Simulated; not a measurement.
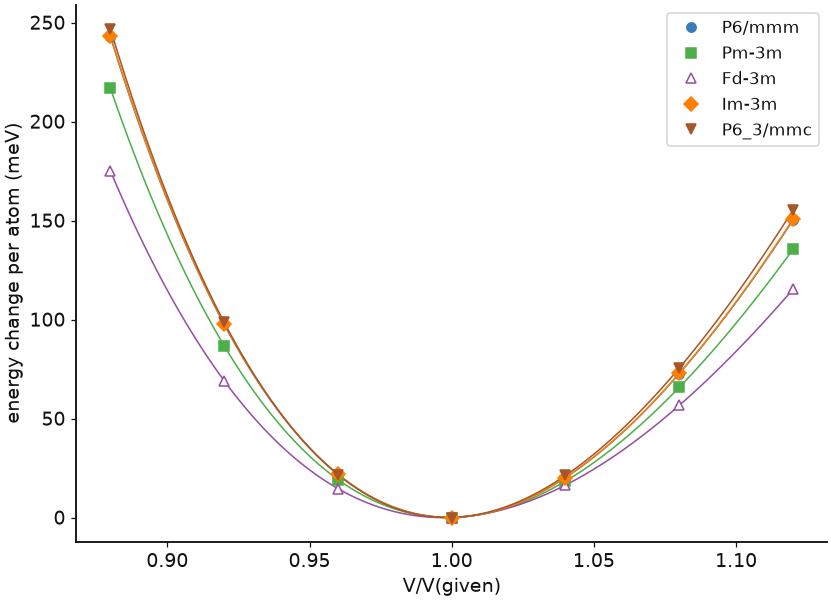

Plotted: energy change per atom against V/V(given), with one curve for each structure, for Pt. Each energy curve has its own zero, so the curves don't rank the structures.

Method: plane-wave DFT, scalar-relativistic PAW made under PBE with cores redone for the functional, no dispersion; the given relaxed cell is scaled uniformly, energy at zero smearing counts from the unscaled cell, pressure at the given Fermi-Dirac smearing is positive in compression. Level: PBEsol, no spin polarisation.

wave cutoff 420 eV; smearing width 0.1 eV.

Settings that differ: P6/mmm: k mesh 9×9×13; Pm-3m: k mesh 14×14×14; Fd-3m: k mesh 11×11×11; Im-3m: k mesh 16×16×16; P6_3/mmc: k mesh 15×15×4; V(given) differs: P6/mmm 15.41 Å³/atom, Pm-3m 17.34 Å³/atom, Fd-3m 23.06 Å³/atom, Im-3m 15.23 Å³/atom, P6_3/mmc 15.10 Å³/atom.

Time and hardware: 35 timed runs behind this (PBEsol equation of state) needed 0.72 to 5.4 s of wall time each (median 1.6 s), on 2 threads of Arm Neoverse V2 (where recorded). Some hosts were shared with other jobs. The program was a development build.
